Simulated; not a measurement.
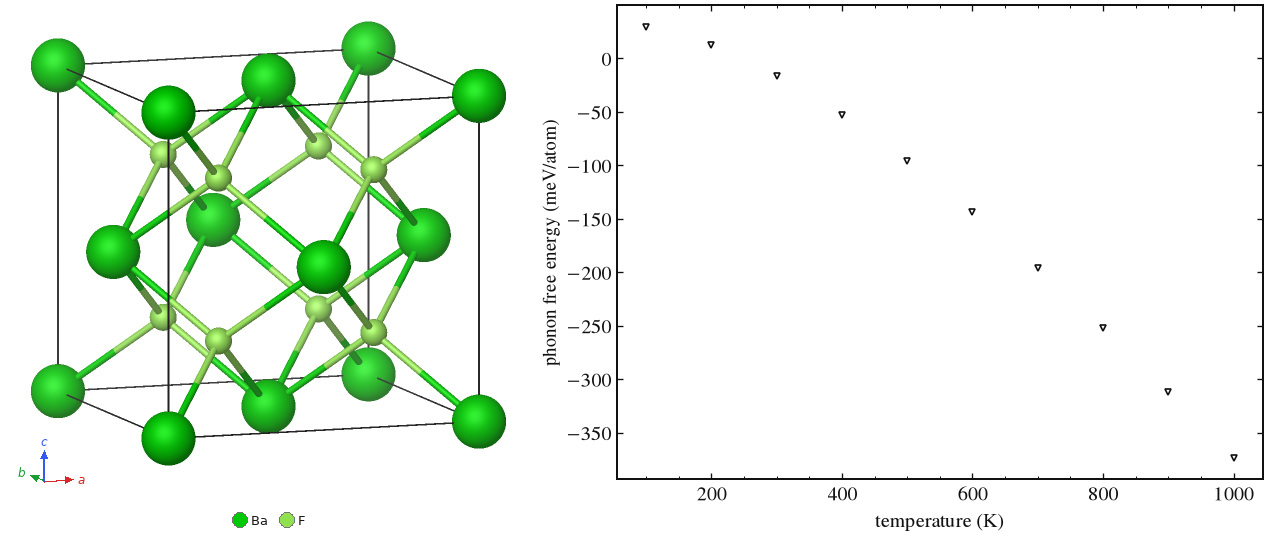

Plotted: phonon free energy against temperature for BaF₂, space group Fm-3m (No. 225) (cell built by us, not taken from a database). The conventional cell is drawn beside the plot.

Starting cell:
```cif
data_structure
_symmetry_space_group_name_H-M 'P 1'
_symmetry_Int_Tables_number 1
_cell_length_a 4.3390
_cell_length_b 4.3390
_cell_length_c 4.3390
_cell_angle_alpha 60.000
_cell_angle_beta 60.000
_cell_angle_gamma 60.000
_cell_volume 57.76
loop_
_atom_site_label
_atom_site_type_symbol
_atom_site_fract_x
_atom_site_fract_y
_atom_site_fract_z
_atom_site_occupancy
Ba1 Ba 0.00000 0.00000 0.00000 1
F1 F 0.25000 0.25000 0.25000 1
F2 F 0.75000 0.75000 0.75000 1
```

Calculation: plane-wave density functional theory, PAW datasets, Gaussian smearing 0.05 eV: harmonic lattice thermodynamics at fixed volume from displacements in the supercell given; kB is Boltzmann's constant. Level: PBEsol, no spin polarisation.

PAW set soft_2; wave cutoff 420 eV; k mesh of unit cell 6×6×6; supercell (2, 2, 2).

From this curve and the settings, what does the calculation give for the phonon entropy and phonon heat capacity at the same points?

The phonon entropy rises from 1.199 kB/atom at temperature 100 K to 7.355 kB/atom at 1000 K. The phonon heat capacity rises from 1.781 kB/atom at temperature 100 K to 2.981 kB/atom at 1000 K.

```
temperature (K)  phonon entropy (kB/atom)  phonon heat capacity (kB/atom)
            100                     1.199                           1.781
            200                     2.743                           2.579
            300                     3.838                           2.799
            400                     4.656                           2.884
            500                     5.304                           2.925
            600                     5.840                           2.947
            700                     6.295                           2.961
            800                     6.691                           2.970
            900                     7.041                           2.976
           1000                     7.355                           2.981
```

Cost: the PBEsol phonon run behind this took 20 s of wall time on 4 threads of Arm Neoverse V2, with a peak memory of 1.5 GiB. Command: `dft run input.yaml --threads 4 --pin off --max-ram 8192MiB --backend cpu --events-out ev --progress --plain --runs-dir out`. The host was shared with other jobs. The program was a development build.
